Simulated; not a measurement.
System: a slab cut from YPb₃ (slab content Y₄Pb₁₂), space group Pm-3m (No. 221) (cell built by us, not taken from a database).

Structure:
```xyz
4
Lattice="4.8986 0.0000 0.0000 0.0000 4.8986 0.0000 0.0000 0.0000 4.8986" Properties=species:S:1:pos:R:3 pbc="T T T"
Y     0.0000    0.0000    0.0000
Pb    0.0000    2.4493    2.4493
Pb    2.4493    2.4493    0.0000
Pb    2.4493    0.0000    2.4493
```

Input of one of the runs behind the figure:
```
crystal:
  lattice:
    - [6.9276777668, 0.0, 0.0]
    - [-3.4638388834, 5.9995449353, 0.0]
    - [0.0, 0.0, 23.4846378155]
  atoms:
    - { symbol: "Y", position: [0.6666666667, 0.3333333333, 0.3193577035] }
    - { symbol: Pb, position: [0.1666666667, 0.8333333333, 0.3193577035] }
    - { symbol: Pb, position: [0.6666666667, 0.8333333333, 0.3193577035] }
    - { symbol: Pb, position: [0.1666666667, 0.3333333333, 0.3193577035] }
    - { symbol: "Y", position: [0.3333333333, 0.6666666667, 0.4397859012] }
    - { symbol: Pb, position: [0.8333333333, 0.1666666667, 0.4397859012] }
    - { symbol: Pb, position: [0.3333333333, 0.1666666667, 0.4397859012] }
    - { symbol: Pb, position: [0.8333333333, 0.6666666667, 0.4397859012] }
    - { symbol: "Y", position: [0.0, 0.0, 0.5602140988] }
    - { symbol: Pb, position: [0.5, 0.5, 0.5602140988] }
    - { symbol: Pb, position: [0.0, 0.5, 0.5602140988] }
    - { symbol: Pb, position: [0.5, 0.0, 0.5602140988] }
    - { symbol: "Y", position: [0.6666666667, 0.3333333333, 0.6806422965] }
    - { symbol: Pb, position: [0.1666666667, 0.8333333333, 0.6806422965] }
    - { symbol: Pb, position: [0.6666666667, 0.8333333333, 0.6806422965] }
    - { symbol: Pb, position: [0.1666666667, 0.3333333333, 0.6806422965] }
basis:
  ecutwfc: 420
kpoints:
  mp_grid: { grid: [6, 6, 1] }
hamiltonian:
  xc: pbe
scf:
  occupations: { method: gaussian, width: 0.1 }
output:
  forces: true
  eigenvalues: true
  write_density: true
  write_potential: true
  elf: true
  volumetric_format: npy
relax:
  adjacent_minimum: "off"
  f_tol: 0.02
  max_steps: 60
efield:
  axis: 3
  dipole_correction: true
  ramp_width: 0.04
```

Run as:
```bash
dft run input.yaml --threads 4 --pin off --max-ram 10240MiB --backend cpu --events-out ev --progress --plain --runs-dir out
```

Calculation: spacing and rumpling of the atomic planes of a slab cut from the relaxed bulk cell along the Miller plane (conventional indices), bottom to top, after all atoms relax, plane waves with PAW datasets, Γ-centred k mesh. Level: PBE, no spin polarisation.

- space group in which the indices count: 221
- Miller index h: 1
- Miller index k: 1
- Miller index l: 1
- top plane: YPb3
- bottom plane: YPb3
- planes: 4
- surface cell: (1, 1)
- slab thickness as cut: 8.48 Å
- vacuum: 15 Å
- surface area: 41.56 Å²
- surface a: 6.928 Å
- surface b: 6.928 Å
- surface angle: 120 °
- slab atoms: 16
- wave cutoff: 420 eV
- k mesh: 6×6×1
- occupations: Gaussian
- smearing width: 0.1 eV
- boundary: dipole corrected

What does the calculation give for the spacing change of each pair of planes? The cases: 1–2; 2–3; 3–4.

2–3 gives −0.024 Å, 1–2 −0.009 Å and 3–4 −0.009 Å.

```tsv
pair of planes	spacing change (Å)	spacing to next (Å)
1–2	-0.009	2.819
2–3	-0.024	2.804
3–4	-0.009	2.819
```

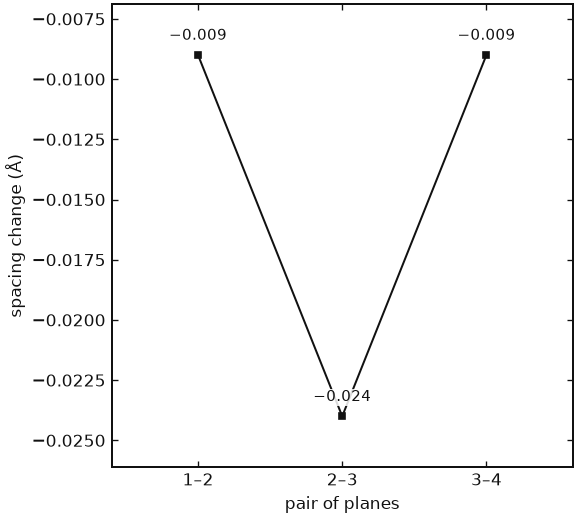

Limits of the calculation: coarse k mesh in the bulk run; no spin-orbit coupling, which matters for these elements; xc potential rough in thin density.

Wall-clock times: PBE cell relaxation (4 atoms), 22 s; PBE single point (2 runs, 4 to 16 atoms), 2.1 to 45 s each; PBE relaxation (16 atoms), 3.4 min. They ran on 4 threads of Arm Neoverse V1. The times give a sense of scale, and aren't a controlled comparison. The hosts were shared, so the times are rough. The program was a development build.
